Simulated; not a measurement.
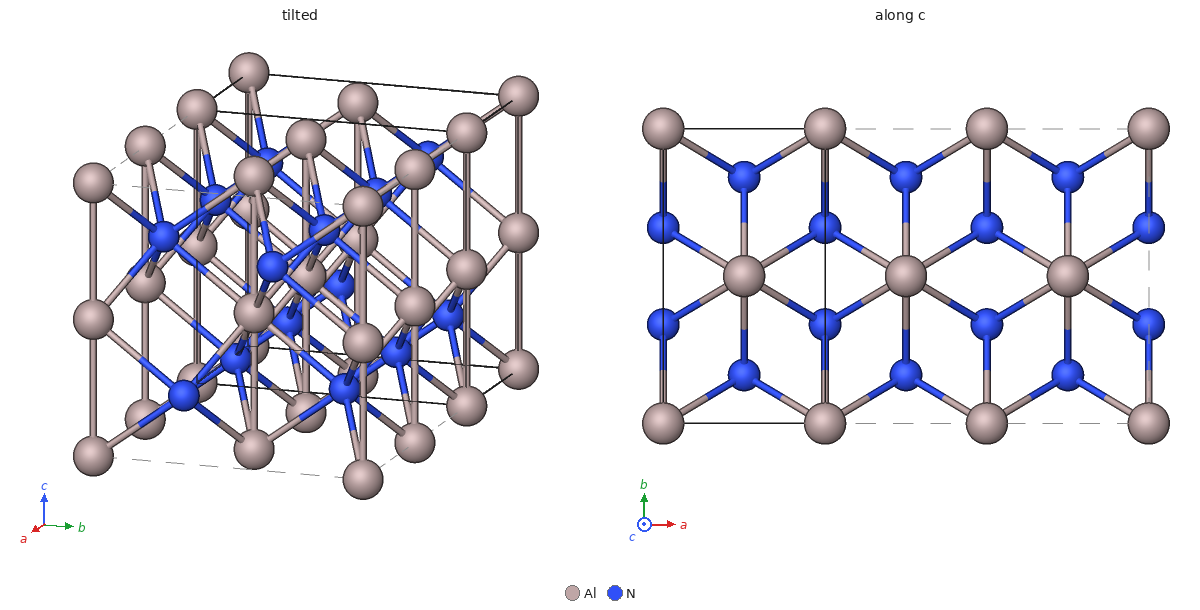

View slightly off an axis and along the c axis, drawn as a ball-and-stick model. A block of 3×1×1 cells is shown, with one conventional unit cell in solid outline.

AlN, space group Cmcm (No. 63), a = 2.69 Å, b = 4.91 Å, c = 4.84 Å, α = 90.00°, β = 90.00°, γ = 90.00°.

The numbers come from DFT, HSE06, plane waves, PAW, using a 420 eV plane-wave basis, k-points about 0.32 Å⁻¹ apart, no spin polarisation.

Metal or not?

Answer. An insulator at this level, with a gap of 5.97 eV, indirect; the smallest direct gap is 6.88 eV.

Under what pressure is the structure?

Answer. The computed pressure is 12.8 GPa (compressed: it would expand). The stress isn't hydrostatic: its largest component is 34.0 GPa in size.

It goes back to a structure type filled with these elements by a generator (whether the compound takes this form wasn't checked). The cell was then strained or its atoms displaced on purpose. An electronic-structure calculation with the program was run on it.

At this level of theory the cell isn't at rest (compressed, at 13 GPa), so its distances can differ from those at equilibrium, the more so the softer the solid.

Time and hardware: the HSE06 single point behind this (4 atoms in its input) took 24 s of wall time on 4 threads of Arm Neoverse V2. Command: `dft run input.yaml --threads 4 --pin off --max-ram 3686MiB --backend cpu --events-out ev --progress --plain --runs-dir out`. The host was shared, so the time is rough. The program was a development build.
